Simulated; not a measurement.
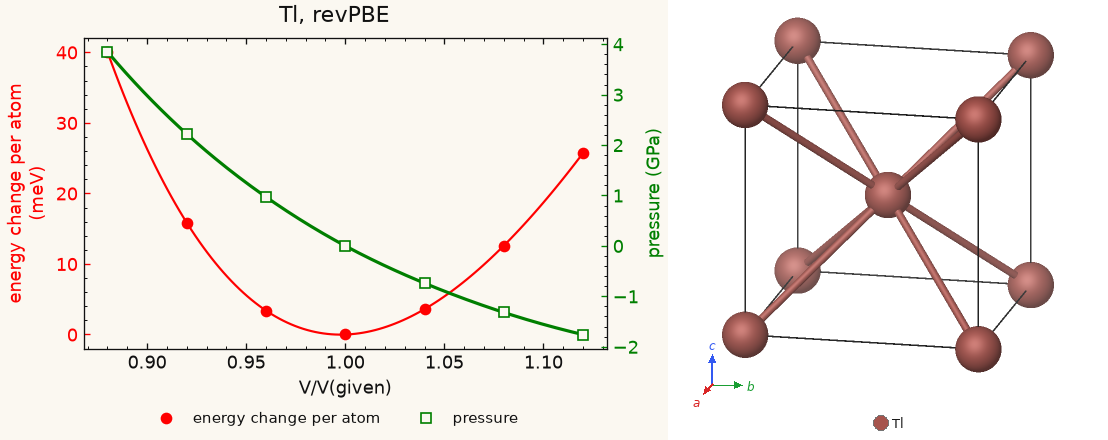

The plot gives the computed energy change per atom and pressure against V/V(given) for Tl, space group Im-3m (No. 229). The conventional cell is drawn beside the plot.

Structure:
```yaml
crystal:
  lattice:
    - [-2.02210, 2.02210, 2.02210]
    - [2.02210, -2.02210, 2.02210]
    - [2.02210, 2.02210, -2.02210]
  atoms:
    - { symbol: Tl, position: [0.00000, 0.00000, 0.00000] }
```

Computed with an electronic-structure code: plane-wave DFT, scalar-relativistic PAW made under PBE with cores redone for the functional, no dispersion; the given relaxed cell is scaled uniformly, energy at zero smearing counts from the unscaled cell, pressure at the given Fermi-Dirac smearing is positive in compression. Level: revPBE, no spin polarisation.

- wave cutoff: 420 eV
- smearing width: 0.1 eV
- k mesh: 12×12×12

V(given) is 33.07 Å³/atom.

Q: How stiff is the solid, and where is its volume at rest?

A: A third-order Birch–Murnaghan fit gives V0 = 33.00 Å³/atom, B0 = 21.3 GPa and B′ = 5.5.

Q: How does the pressure vary with V/V(given)?

A: It falls from 3.85 GPa at V/V(given) 0.88 to −1.76 GPa at 1.12, and changes sign near 1.00.

Run times: 7 timed runs behind this (revPBE equation of state) took 0.8 to 1.1 s of wall time each (median 0.83 s), on 2 threads (processor not recorded). The program was a development build.
